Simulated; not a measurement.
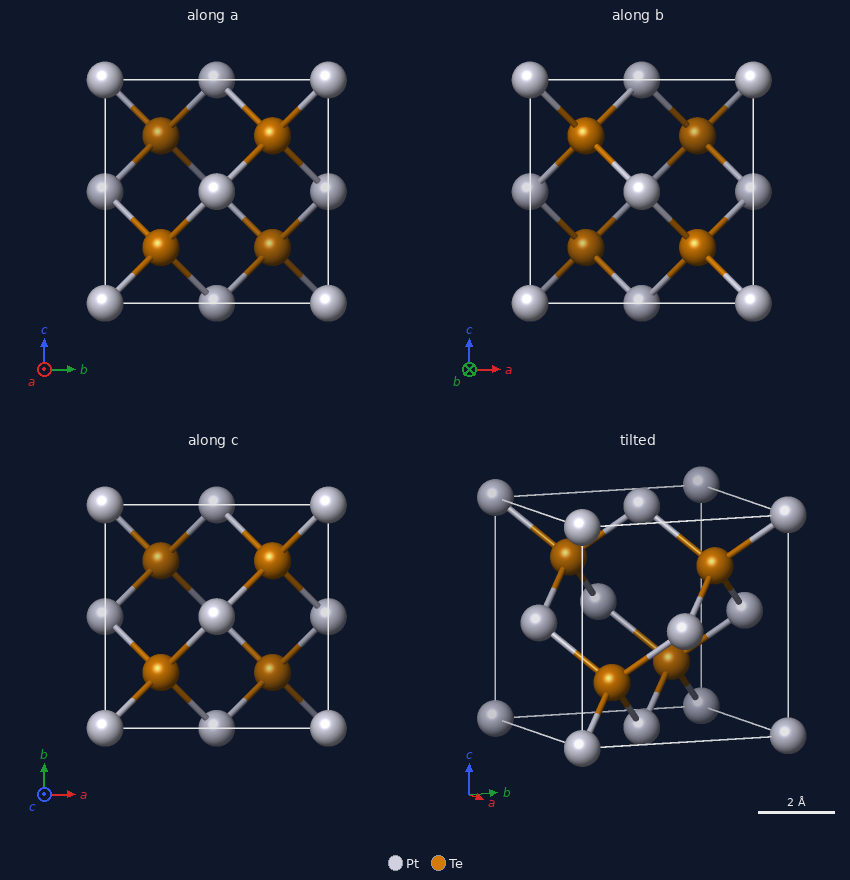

Ball-and-stick drawing of the structure, looking along the a axis, along the b axis, along the c axis and slightly off an axis. The lines enclose the conventional unit cell; boundary atoms appear with their images.

Lattice parameters: a = 5.909 Å, b = 5.909 Å, c = 5.909 Å, α = 90.00°, β = 90.00°, γ = 90.00°.

### Transcribe the picture into a table of Wyckoff sites.

Space group F-43m (No. 216).
| atom | site | x | y | z |
| --- | --- | --- | --- | --- |
| Pt | 4a | 0.0000 | 0.0000 | 0.0000 |
| Te | 4d | 0.2500 | 0.2500 | 0.7500 |

The model was built from a structure type filled with these elements by a generator (whether the compound takes this form wasn't checked). The cell was then strained or its atoms displaced on purpose. A calculation with the program used it as input.

At this level of theory the cell isn't at rest (compressed, at 6 GPa), so its distances can differ from those at equilibrium, the more so the softer the solid.

Time and hardware: the run behind this (2 atoms in its input) needed 6.1 s of wall time on one thread (processor not recorded). The program was a development build.
